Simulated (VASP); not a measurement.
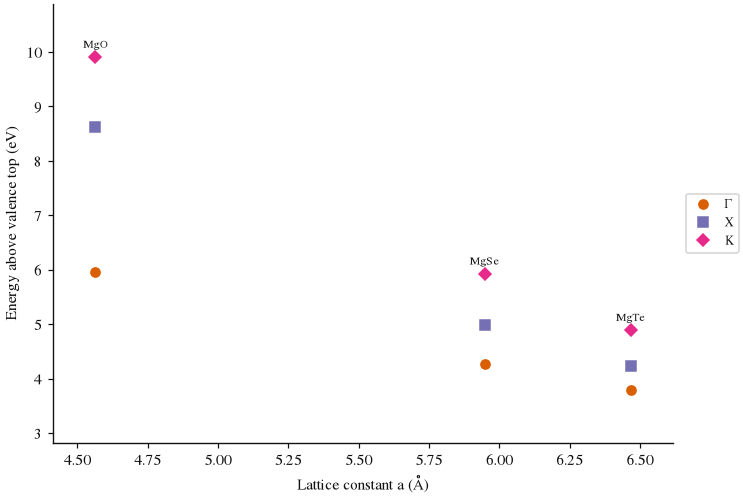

Lowest conduction level at each named k point, counted from the valence-band top at Γ, for three zincblende crystals against the lattice constant, each in a cell relaxed with r2SCAN. All by VASP with PBE0, without spin-orbit coupling, no moments; potentials: VASP PAW recommended PBE set.

Q: How does the value at Γ change from O to Te?

A: MgO 5.96, MgSe 4.26 and MgTe 3.80 eV: it falls at each step to the heavier element.

Q: With the valence top at Γ, which of these have their lowest conduction level there too?

A: MgO, MgSe and MgTe (direct among these points).

```csv
compound,a (Å),k mesh,Γ (eV),X (eV),K (eV)
MgO,4.564,6×6×6,5.96,8.63,9.91
MgSe,5.947,6×6×6,4.26,4.99,5.93
MgTe,6.466,6×6×6,3.80,4.23,4.89
```

The PAW data sets were made with another functional. Spin-orbit coupling is left out, which matters for Te and Se. MgO and MgSe: the k mesh is thin for exact exchange. The usual form of MgO is rocksalt. The usual form of MgSe is rocksalt. The usual form of MgTe is wurtzite or NiAs-type.

Cost: of two of the runs behind this (PBE0 single point; inputs of 2 atoms), the shorter needed 5.5 min of wall time and the longer 8.7 min, on one MPI rank of Intel Xeon 6975P-C. Launch command: `mpirun -np 1 vasp_std`. The hosts were shared with other jobs, which can slow a run.
